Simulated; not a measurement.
**WSe: density, localisation and related maps**

```cif
data_structure
_symmetry_space_group_name_H-M 'P 1'
_symmetry_Int_Tables_number 1
_cell_length_a 5.9346
_cell_length_b 5.9346
_cell_length_c 5.9346
_cell_angle_alpha 90.000
_cell_angle_beta 90.000
_cell_angle_gamma 90.000
_cell_volume 209.01
loop_
_atom_site_label
_atom_site_type_symbol
_atom_site_fract_x
_atom_site_fract_y
_atom_site_fract_z
_atom_site_occupancy
W1 W 0.50000 0.50000 0.00000 1
W2 W 0.00000 0.50000 0.50000 1
W3 W 0.00000 0.00000 0.00000 1
W4 W 0.50000 0.00000 0.50000 1
Se1 Se 0.25000 0.75000 0.25000 1
Se2 Se 0.75000 0.75000 0.75000 1
Se3 Se 0.75000 0.25000 0.25000 1
Se4 Se 0.25000 0.25000 0.75000 1
```

Space group F-43m; started from the zinc blende prototype, which need not be the ambient phase; computed pressure about −15 GPa in this cell; spin-polarised.

These are results of DFT PBEsol, scalar-relativistic, plane waves, PAW, not measurements.

The density is the valence pseudo-density of a PAW calculation; it isn't the true density close to the nuclei.

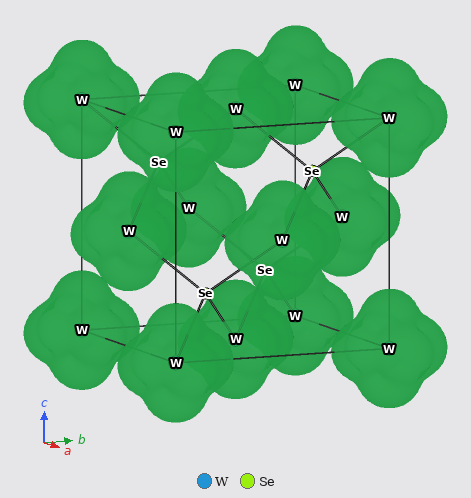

Figure 1. Isosurfaces of the spin density (up minus down) at +0.04 (green) and −0.04 e/Å³ (red), seen slightly off an axis. Sticks mark near contacts.

**Describe the spin distribution.**

The largest spin moments sit on W: +0.9 μB (×4) in one cell of 8 atoms: parallel main moments, as the calculation's own cell holds one site of this kind. The cell of the calculation (2 atoms) carries 1.4 μB of net spin moment. Only one sign reaches the isovalue.

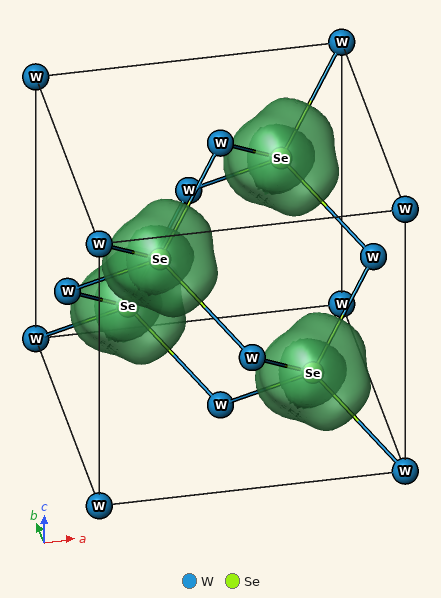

Figure 2. Isosurface of the ELF at 0.7 (green), seen at an oblique angle. Only the valence region is drawn (cores and ρ < 0.01 e/Å³ removed). Sticks mark near contacts.

**Where are the electrons localised?**

The ELF exceeds this value in four regions wrapped around Se (the valence shell of each), counted in one cell of 8 atoms. Any copies at cell faces, edges or corners count once. Profiles from the grid: W–Se (2.57 Å): the ELF is about 0.50 at the midpoint.

**Does the calculation make it a metal, or give it a gap?**

It has no gap at the Fermi level in this calculation; for some compounds with open d or f shells that is a failure of the functional, or of the magnetic order tried, and not a property.

Run time: the PBEsol single point behind this (2 atoms in its input) took 19 s of wall time on one thread of Intel Xeon 6975P-C (Granite Rapids), with a peak memory of 0.54 GiB. Launch command: `dft run input.yaml --threads 1 --pin off --max-ram 2560MiB --backend cpu --events-out ev --progress --plain --runs-dir out`. The host was shared, so the time is rough. The program was a development build.
